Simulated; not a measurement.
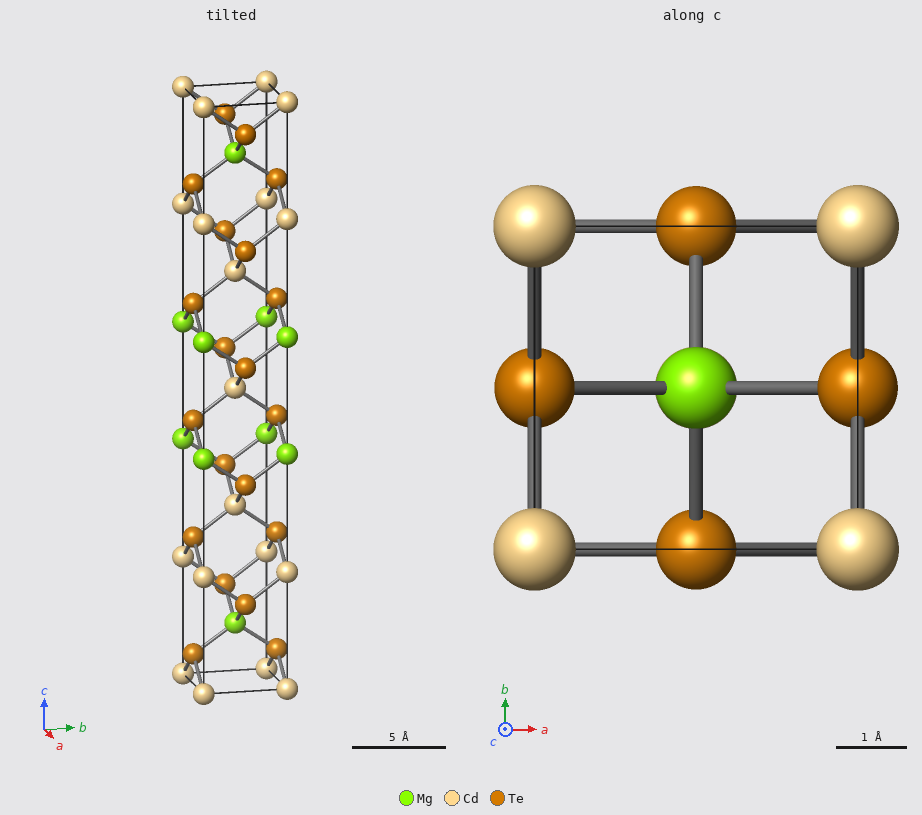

The figure gives a ball-and-stick picture of the atoms, viewed slightly off an axis and along the c axis. The outline marks the conventional unit cell. Cell: a = 4.66 Å, b = 4.66 Å, c = 32.78 Å, α = 90.00°, β = 90.00°, γ = 90.00°.

Starting structure: a structure type filled with these elements by a generator (whether the compound takes this form wasn't checked). Earlier steps of the study may have refined or changed the cell and positions. It went into a calculation with the program.

### Describe the arrangement of the atoms.

The material is Mg2Cd3Te5. It takes space group I-4m2 (No. 119) on a body-centred tetragonal lattice. One cell contains 4 Mg, 6 Cd, 10 Te, 20 atoms in all. Mg is surrounded by four Te in a tetrahedral arrangement at about 2.8 Å. Cd is coordinated by four Te in a tetrahedral arrangement at about 2.9 Å. Te takes three kinds of site: 2d with four Cd in a tetrahedral arrangement at about 2.9 Å; 4f with two Mg and two Cd in a tetrahedral arrangement (about 2.8 Å to Mg, 2.9 Å to Cd); 4f with two Mg and two Cd in a tetrahedral arrangement (about 2.8 Å to Mg, 2.9 Å to Cd). The bonds build a three-dimensional framework.

Computed with an electronic-structure code, DFT LDA, scalar-relativistic, plane waves, PAW. Settings: a kinetic-energy cutoff of 420 eV, k-points about 0.24 Å⁻¹ apart, Gaussian smearing of 0.02 eV, no spin polarisation.

### Predict the gap.

A semiconductor at this level, with a gap of 0.96 eV, direct.

### How charged are the atoms, by the Bader scheme?

Mg +1.49 e; Cd +0.45 e; Te -0.97 to -0.45 e.

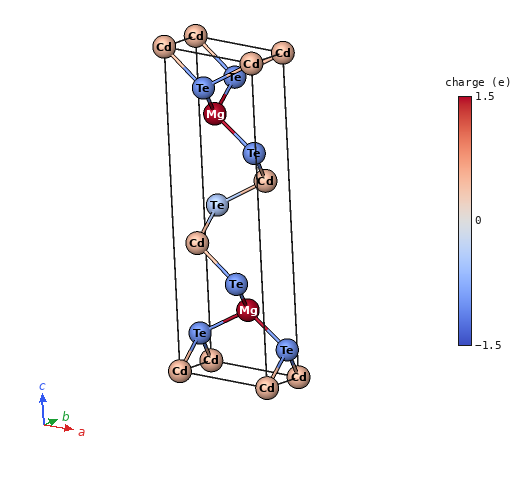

The atoms coloured by those charges. The run's cell of 10 atoms is drawn in a reduced setting, so axes and origin can differ from the first picture.

### Can this geometry be taken as optimised?

No. The largest force is 0.18 eV/Å, on Te. The pressure is -3.0 GPa, so the cell would contract.

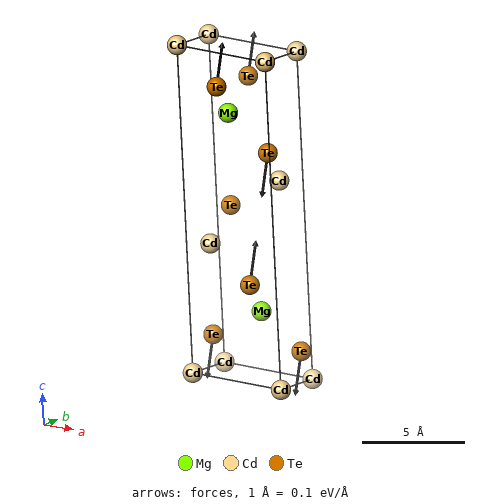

The forces as arrows. The run's cell of 10 atoms is drawn in a reduced setting, so axes and origin can differ from the first picture.

Run time: the LDA single point behind this (10 atoms in its input) took 6.9 min on 4 threads of Arm Neoverse V1, with a peak memory of 3.8 GiB. Command: `dft run input.yaml --threads 4 --pin off --max-ram 8192MiB --backend cpu --events-out ev --progress --plain --runs-dir out`. The host was shared, so the time is rough. The program was a development build.
